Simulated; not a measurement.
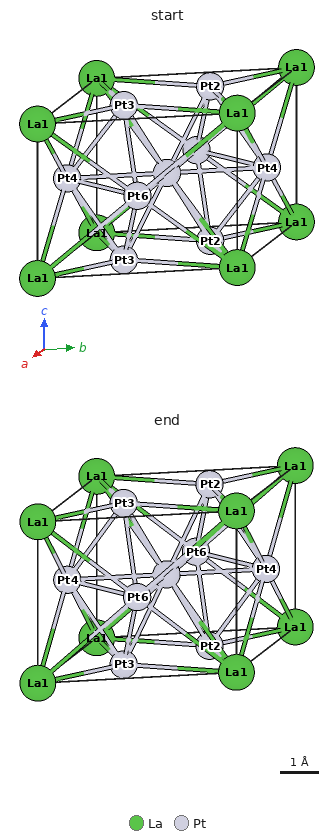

The structure of crystalline LaPt5 (a generated structure, set up in P6/mmm) before (top) and after (bottom) a relaxation, at one scale.

A ball-and-stick model of the cell of the calculation, seen slightly off an axis.

Computed with DFT PBE, scalar-relativistic, plane waves, PAW.

Input
```yaml
crystal:
  lattice:
    - [5.4837569019, 0.0, 0.0]
    - [-2.741878451, 4.7490727853, 0.0]
    - [0.0, 0.0, 4.2439509937]
  atoms:
    - { symbol: La, position: [0.0, 0.0, 0.0] }
    - { symbol: Pt, position: [0.3333333333, 0.6666666667, 0.0] }
    - { symbol: Pt, position: [0.6666666667, 0.3333333333, 0.0] }
    - { symbol: Pt, position: [0.5, 0.0, 0.5] }
    - { symbol: Pt, position: [0.5, 0.5, 0.5] }
    - { symbol: Pt, position: [0.0, 0.5, 0.5] }
basis:
  ecutwfc: 420
kpoints:
  mp_grid: { grid: [9, 9, 8] }
hamiltonian:
  xc: pbe
scf:
  occupations: { method: gaussian, width: 0.1 }
output:
  forces: true
  stress: true
  eigenvalues: true
relax:
  adjacent_minimum: "off"
  f_tol: 0.005
  max_steps: 80
  cell: { stress_tol: 0.05 }
```

Run as
```bash
dft run input.yaml --threads 4 --pin off --max-ram 10240MiB --backend cpu --events-out ev --progress --plain --runs-dir out
```

**Summarise the run.**

After 3 accepted moves (4 points after the start) the energy has fallen by 35.8 meV per atom. All forces vanish by symmetry, so only the cell relaxes. The pressure goes from 7.64 to −0.01 GPa. At 1 point the geometry stayed and the basis and grid were re-selected for the new cell (energy shift of 0.2 meV per atom at most each time). No atom moves by more than 0.005 Å relative to the cell. The drawn cell changes as follows: a = b 5.484 → 5.452 Å (−0.6 %), c 4.244 → 4.435 Å (+4.5 %); the volume changes by +3.3 %. Some distances before and after: Pt2–Pt4 2.647 → 2.719 Å, La1–Pt4 3.467 → 3.514 Å, La1–Pt2 3.166 → 3.148 Å, Pt4–Pt5 2.742 → 2.726 Å. The space group stays P6/mmm (No. 191).

Run time: the PBE cell relaxation behind this (6 atoms in its input) took 14 s of wall time on 4 threads of Intel Xeon 6975P-C (Granite Rapids), with a peak memory of 0.72 GiB. The host was shared, so the time is rough. The program was a development build.
